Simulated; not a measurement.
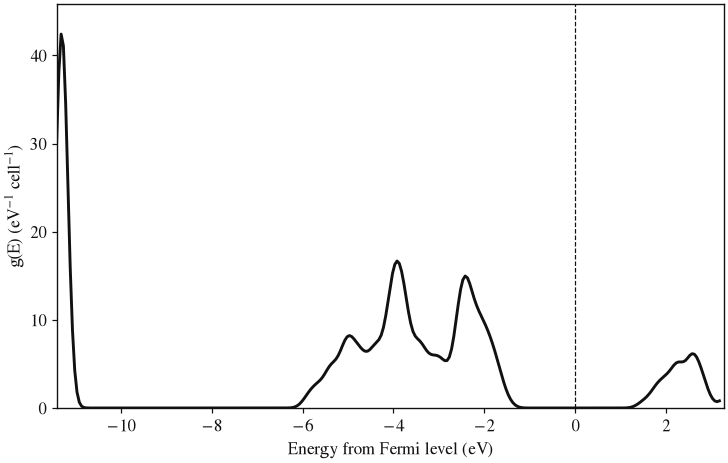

Density of states. Energies are counted from the Fermi level, put mid-gap where there is a gap. The curve is built from the levels of the k mesh with Gaussians 0.3 eV wide, which also blur the band edges.

System: Ba2HfTiO6, space group Pmm2, 10 atoms in the cell.

```xyz
10
Lattice="4.0993 0.0000 0.0000 0.0000 8.1116 0.0000 0.0000 0.0000 4.1577" Properties=species:S:1:pos:R:3 pbc="T T T"
Ba    2.0497    1.9620    1.7394
Ti    0.0000    0.0000    3.7138
O     2.0497    0.0000    3.8765
O     0.0000    1.9465    3.9015
O     0.0000    0.0000    1.8978
Ba    2.0497    6.1497    1.7394
Hf    0.0000    4.0558    3.8522
O     2.0497    4.0558    3.8606
O     0.0000    6.1652    3.9015
O     0.0000    4.0558    1.7852
```

DFT, r2SCAN, plane waves, PAW, no spin polarisation, 6×4×6 k mesh.

Is there a gap at the Fermi level, and how wide?

Answer. There is a gap; over the k points computed it is 2.84 eV (indirect; the smallest direct gap is 3.13 eV).

How wide is the upper valence band?

Answer. The upper group of valence states starts about 4.6 eV under the valence-band top (which lies at −1.4 eV on this axis), with a gap beneath it; it holds about 36 electrons a cell.

Spin-orbit coupling is left out, which matters for Hf.

Timing: the r2SCAN single point behind this (10 atoms in its input) took 39 s of wall time on 2 threads of AMD EPYC 7R13 (Zen 3), with a peak memory of 0.97 GiB. Launch command: `dft run input.yaml --threads 2 --pin off --max-ram 29491MiB --backend cpu --events-out ev --progress --plain --runs-dir out`. The host was shared, and the program was a development build.
